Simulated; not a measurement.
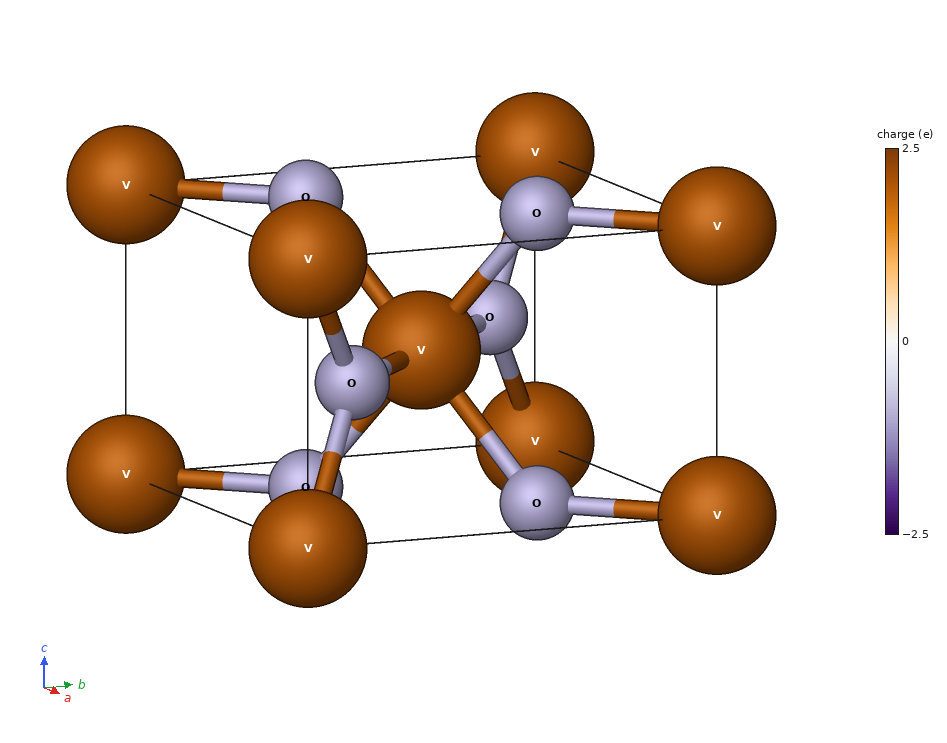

This ball-and-stick model is shown slightly off an axis. Thin lines show the simulation cell, with boundary atoms drawn in all their periodic places. The atoms of this VO2 cell are coloured by their Bader charge.

The calculation used DFT, PAW plane waves, PBE, with 420 eV cutoff, the zone sampled with 5×5×8 points, Gaussian smearing of 0.019 eV, collinear spins. The state is ferromagnetic. The pressure of the cell is -19 GPa.

> Summarise the charge transfer.

Most positive: V; most negative: O. Charges: about V +2.1 e; O -1.1 e.

The structure is a generated cell, made by putting these elements into a known structure type (the compound may or may not exist in this form); no relaxation was done. An electronic-structure calculation with the program was run on it.

At this level of theory the cell isn't at rest (stretched, at -19 GPa), so its distances can differ from those at equilibrium, the more so the softer the solid, and its magnetic state may change on relaxation.

Run time: the run behind this (6 atoms in its input) took 35 s of wall time on one thread (processor not recorded). The program was a development build.
